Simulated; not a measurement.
Density-of-states calculation of Bi2Se3 (part 1 of 2)

Bi2Se3 (disordered cell, 20 atoms in the cell), computed with DFT PBE, scalar-relativistic, plane waves, PAW, no spin polarisation.

It belongs to a series of runs on one base structure; here: the last frame of the dynamics, relaxed in part. Figures and captions count atoms from 1; the log counts them from 0 in places.

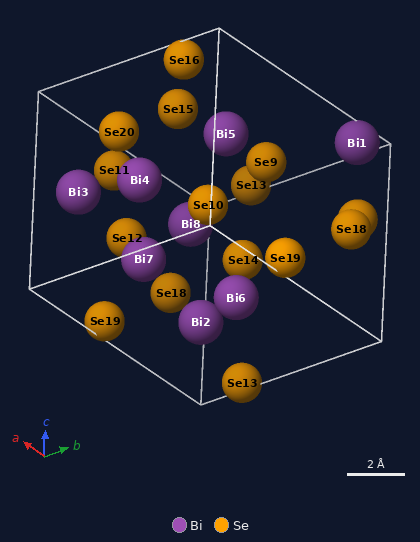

**Figure 1.** The input geometry (spheres-only view of the cell of the calculation, seen at an oblique angle; atoms are numbered from 1 in the order of the input). An atom can appear more than once, as a periodic image.

### Input
```yaml
crystal:
  lattice:
    - [9.342091, 0.074422, -0.270568]
    - [0.097195, 8.558401, -0.630412]
    - [-0.237636, -0.590116, 8.738312]
  atoms:
    - { symbol: Bi, position: [0.1436955, 0.9549265679, 0.9374684293] }
    - { symbol: Bi, position: [0.3042865805, 0.2812693944, 0.149611285] }
    - { symbol: Bi, position: [0.9064446223, 0.1573975802, 0.495350802] }
    - { symbol: Bi, position: [0.9478552267, 0.5394039921, 0.4098563201] }
    - { symbol: Bi, position: [0.6590758444, 0.7269743087, 0.752597262] }
    - { symbol: Bi, position: [0.4425885885, 0.6114709828, 0.0877370273] }
    - { symbol: Bi, position: [0.6812221197, 0.3179721782, 0.2354371628] }
    - { symbol: Bi, position: [0.3576256906, 0.2513576577, 0.6245239241] }
    - { symbol: Se, position: [0.3679303234, 0.6709624304, 0.7975378339] }
    - { symbol: Se, position: [0.6593359118, 0.6441279568, 0.4196403171] }
    - { symbol: Se, position: [0.6108139974, 0.0583420127, 0.8101105206] }
    - { symbol: Se, position: [0.5858991211, 0.1214553872, 0.4621518848] }
    - { symbol: Se, position: [0.0318189249, 0.2573023442, 0.0109778021] }
    - { symbol: Se, position: [0.271696141, 0.4683214887, 0.4241712246] }
    - { symbol: Se, position: [0.6700017998, 0.4607727918, 0.9575129623] }
    - { symbol: Se, position: [0.9420949714, 0.751619036, 0.954950056] }
    - { symbol: Se, position: [0.0550633988, 0.8887546273, 0.6211916275] }
    - { symbol: Se, position: [0.2069331749, 0.0066220478, 0.4441766049] }
    - { symbol: Se, position: [0.585760076, 0.0193000399, 0.073933679] }
    - { symbol: Se, position: [0.9610413059, 0.4245827004, 0.6843750001] }
basis:
  ecutwfc: 420
kpoints:
  mp_grid: { grid: [2, 3, 3] }
hamiltonian:
  xc: pbe
scf:
  occupations: { method: gaussian, width: 0.1 }
  n_extra_bands: 10
output:
  forces: true
  stress: true
  eigenvalues: true
  populations: true
  dos:
    method: { smearing: { sigma: 0.1, scheme: gaussian } }
    projected: true
    de: 0.02
```

Command:
```bash
dft run input.yaml --threads 2 --pin off --max-ram 5120MiB --backend cpu --events-out ev --progress --plain --runs-dir out
```

### Log
```
scf.n_extra_bands = 10 over 156 filled bands (N_el = 312.0): the run solves 166 bands
Engine: dft, aarch64-unknown-linux-gnu
Pseudopotentials: kind: paw
Pseudopotential: Bi, paw, valence charge 15, recommended cutoff 420 eV (normal), Bi.paw
Pseudopotential: Se, paw, valence charge 16, recommended cutoff 420 eV (normal), Se.paw
Functional definition: PBE
  parameter kappa = 0.804
  parameter beta = 0.06672455060314922
  exchange = pbe_x(kappa = kappa, mu = beta*pi^2/3)
  correlation = pbe_c(beta = beta)
Crystal: 20 atoms, lattice volume = 694.595 Å³
Basis set: ecut = 420 eV, 13563 PW (Γ), exchange–correlation on 128×120×120 points (8 copies of the dense FFT grid, shifted against one another)
Bands: 166, of which v1, the nominal top of the filled ones, is band 156 counted from 1 (155 counted from 0)
Symmetry: 1 space group operations
Space group: P1 (ITA 1), of the structure as read, at distance tolerance 8.9e-5 Å
k-points: 10 of 18 (time reversal used)
Non-local potential: Bi, projectors of the file, l = 0: 2, l = 1: 2, l = 2: 2, l = 3: 2
Non-local potential: Se, projectors of the file, l = 0: 2, l = 1: 2, l = 2: 3, l = 3: 1
PAW form: soft (Blöchl's): semilocal exchange-correlation on the pseudo side does not see the compensation charge
PAW one-centre angular grid: Bi, 590 points (default); XC on 64 Gauss nodes
PAW one-centre angular grid: Se, 590 points (default); XC on 64 Gauss nodes
Initial density: superposition of atomic densities (neutral atoms: chi_scale 0, normalization atom), corrected by the library's trained network
Initial wavefunctions: pseudopotential atomic-orbital guess
Functional: x = pbe(κ = 0.804, μ = 0.2195149727645171), c = pbe(β = 0.06672455060314922)
SCF iter   1: F=—  HF=-164803.334424 eV  |F-HF|=—  |Δ(HF+E_count)|=         —  Δρ=2.86e-3  dr2=1.81e-1  ethr=1.77e-3  ⟨swp⟩=5.7  Hψ=6433  notcnv=0
preconditioner: auto → Resta (q_TF=auto, 2.388 Å⁻¹)  ε∞=5.4  [insulator: Δε(μ)=0.633 eV  Ē_g=7.134 eV  σ=0.100 eV  W_gap=1.00  n_scr=160 (ndim 8)  ℏωp=14.9 eV  f_vac=0.142  D(μ)=0.00/eV (n_scr^D=0)  ε∞_Penn≈5.4]
SCF iter   2: F=—  HF=-164803.301624 eV  |F-HF|=—  |Δ(HF+E_count)|=   3.28e-2  Δρ=1.44e-3  dr2=3.10e-2  ethr=5.80e-5  ⟨swp⟩=1.2  Hψ=2082  notcnv=0
SCF iter   3: F=—  HF=-164803.297704 eV  |F-HF|=—  |Δ(HF+E_count)|=   3.92e-3  Δρ=4.86e-4  dr2=3.51e-3  ethr=9.93e-6  ⟨swp⟩=2.1  Hψ=2640  notcnv=0
SCF iter   4: F=—  HF=-164803.297537 eV  |F-HF|=—  |Δ(HF+E_count)|=   1.67e-4  Δρ=2.09e-4  dr2=5.20e-4  ethr=1.13e-6  ⟨swp⟩=2.0  Hψ=3067  notcnv=0
SCF iter   5: F=—  HF=-164803.297630 eV  |F-HF|=—  |Δ(HF+E_count)|=   9.30e-5  Δρ=7.45e-5  dr2=7.23e-5  ethr=1.67e-7  ⟨swp⟩=2.0  Hψ=3007  notcnv=0
SCF iter   6: F=—  HF=-164803.297823 eV  |F-HF|=—  |Δ(HF+E_count)|=   1.93e-4  Δρ=3.12e-5  dr2=1.49e-5  ethr=2.32e-8  ⟨swp⟩=2.0  Hψ=3190  notcnv=0  defer=6
SCF iter   7: F=—  HF=-164803.297831 eV  |F-HF|=—  |Δ(HF+E_count)|=   7.81e-6  Δρ=1.29e-5  dr2=2.64e-6  ethr=4.76e-9  ⟨swp⟩=2.0  Hψ=3157  notcnv=0  defer=6
SCF iter   8: F=—  HF=-164803.297833 eV  |F-HF|=—  |Δ(HF+E_count)|=   2.10e-6  Δρ=5.51e-6  dr2=4.58e-7  ethr=8.45e-10  ⟨swp⟩=2.0  Hψ=3157  notcnv=0  defer=6
SCF iter   9: F=-164803.297834 eV  HF=-164803.297833 eV  |F-HF|=1.82e-8  |Δ(HF+E_count)|=   4.91e-7  Δρ=2.44e-6  dr2=9.50e-8  ethr=3.21e-11  ⟨swp⟩=9.2  Hψ=7964  notcnv=0
SCF 1 converged in 9 iterations: F = -164803.297834 eV  dr2 = 9.50e-8
  greatest PAW one-centre occupation: 1.000 electrons in one spin orbital (limit 2), on the Se atom at site 10 (counted from 0), in its partial waves of l = 2
SCF converged after 9 iterations
Free energy (F): -164803.297834 eV
Harris-Foulkes:  -164803.297833 eV  (|F-HF|=1.82e-8)
Internal energy: -164803.297831 eV  (E = F + TS)
E sigma→0 (E₀):  -164803.297832 eV
Entropy (-TS):   -0.000003 eV (-0.000 meV/atom)
Fermi energy:    6.733525 eV
--- Per-component energies (eV) ---
  E_band       = -6147.678104
  E_kinetic    = 3817.481234
  E_local      = -48044.373252  (includes V_loc(G=0)·N_el)
  E_nonlocal   = -2655.754374
  E_hartree    = 21361.211116
  E_xc         = -2453.301017
  E_vxc        = -2320.154999  (∫ρ·V_xc dr)
  E_paw        = -108242.213726  (= ΣΔE_a)
  E_vpaw       = 332.722887  (= ΣTr[D̂ρ^β])
  E_aug_tail   = -0.010579  (compensation charges beyond the density's cutoff)
  E_ewald      = -28586.337233
  E_smearing   = -0.000003  (= −TS)
  E_closure    = 0.000000  (closes the sum)
  Σ components = -164803.297834   (vs F -164803.297834, Δ=0.00e0)
--- Forces (eV/Å), atoms counted from 1 ---
  atom   1  Bi    -0.01644576    -0.15718294    -0.05675935
  atom   2  Bi     0.00733234     0.08293489    -0.03637429
  atom   3  Bi    -0.15733928    -0.08207165    -0.01259056
  atom   4  Bi    -0.00384841    -0.01579933     0.02488752
  atom   5  Bi     0.04980994     0.03747222     0.00112015
  atom   6  Bi     0.01448938    -0.16525552     0.06254885
  atom   7  Bi    -0.05434122    -0.03581583    -0.01071978
  atom   8  Bi     0.22496275     0.33282525     0.00476602
  atom   9  Se    -0.21120937    -0.16849360    -0.21269903
  atom  10  Se     0.11442099     0.08495407     0.13587309
  atom  11  Se    -0.00670605    -0.12916688    -0.04711208
  atom  12  Se    -0.01690934     0.14227384     0.00058458
  atom  13  Se     0.00771851     0.00068631    -0.00680438
  atom  14  Se     0.07276967    -0.06210636     0.08294163
  atom  15  Se     0.00442442     0.05418776     0.05149781
  atom  16  Se    -0.00786337     0.08434909    -0.01814540
  atom  17  Se     0.20590956     0.08702044    -0.00858239
  atom  18  Se    -0.26711883    -0.05579881     0.07270014
  atom  19  Se     0.02254784     0.02740806    -0.05748987
  atom  20  Se     0.01737561    -0.06234389     0.03040937
  max |Σ_I F_I| component: 7.71e-5 eV/Å
--- Stress (GPa, compression-positive) ---
       -0.104164      -0.003714       0.160153
       -0.003713      -0.257319      -0.196388
        0.160153      -0.196388       0.391385
  P = ⅓ Tr σ = 0.0100 GPa (0.100 kbar)
--- Band table (eV; the first three rows and the last of 10) ---
  k-point 0: bands = ["-41.8626", "-41.8223", "-41.7745", "-41.7423", "-41.7215", "-41.6566", "-41.6292", "-41.6266", "-41.5416", "-41.5358", "-41.1789", "-41.1753", "-41.1637", "-41.1351", "-41.0380", "-41.0304", "-41.0163", "-41.0059", "-40.9896", "-40.9844", "-40.9741", "-40.9651", "-40.9562", "-40.9232", "-40.9098", "-40.8962", "-40.8789", "-40.8771", "-40.8758", "-40.8738", "-40.7862", "-40.7718", "-40.7658", "-40.7641", "-40.7413", "-40.7184", "-40.7097", "-40.7045", "-40.7010", "-40.6895",
      "-40.6854", "-40.6279", "-40.6239", "-40.6186", "-40.6025", "-40.5964", "-40.5857", "-40.5813", "-40.5737", "-40.5581", "-40.5431", "-40.5391", "-40.4590", "-40.4378", "-40.4187", "-40.3681", "-40.3449", "-40.2886", "-40.1943", "-40.1884", "-17.0142", "-16.9864", "-16.9731", "-16.9519", "-16.9369", "-16.9013", "-16.8884", "-16.8489", "-16.8392", "-16.8176", "-16.6486", "-16.6418", "-16.6298", "-16.6144", "-16.6125", "-16.6007", "-16.5923", "-16.5752", "-16.5552", "-16.5463",
      "-16.5448", "-16.5333", "-16.5242", "-16.5170", "-16.5019", "-16.4947", "-16.4822", "-16.4770", "-16.4739", "-16.4539", "-16.4502", "-16.4269", "-16.4003", "-16.3925", "-16.3691", "-16.3180", "-16.2868", "-16.2169", "-16.1978", "-16.1758", "-8.0165", "-7.4934", "-6.9434", "-6.7134", "-6.5973", "-6.3878", "-6.0704", "-5.9451", "-5.8537", "-5.5645", "-5.4566", "-5.0489", "-4.2368", "-3.9507", "-3.8875", "-3.7529", "-3.3775", "-3.2474", "-3.0727", "-2.7482",
      "1.7577", "2.0154", "2.2305", "2.3556", "2.5617", "2.6101", "2.6647", "2.7667", "2.9554", "3.0879", "3.1952", "3.3596", "3.4356", "3.5789", "3.5894", "3.8590", "3.9599", "4.1444", "4.2690", "4.3609", "4.4105", "4.5882", "4.7101", "4.8120", "4.9269", "5.0842", "5.1616", "5.2918", "5.3054", "5.3728", "5.5122", "5.6636", "5.7365", "5.7487", "6.0670", "6.2442", "7.1606", "7.2594", "7.6548", "7.7896",
      "7.9246", "8.0913", "8.1114", "8.2999", "8.4430", "8.4826"]
```

Time and hardware: the PBE single point behind this (20 atoms in its input) took 3.6 min (wall time) on 2 threads of Arm Neoverse N1, with a peak memory of 1.9 GiB. The host was shared with other jobs. The program was a development build.
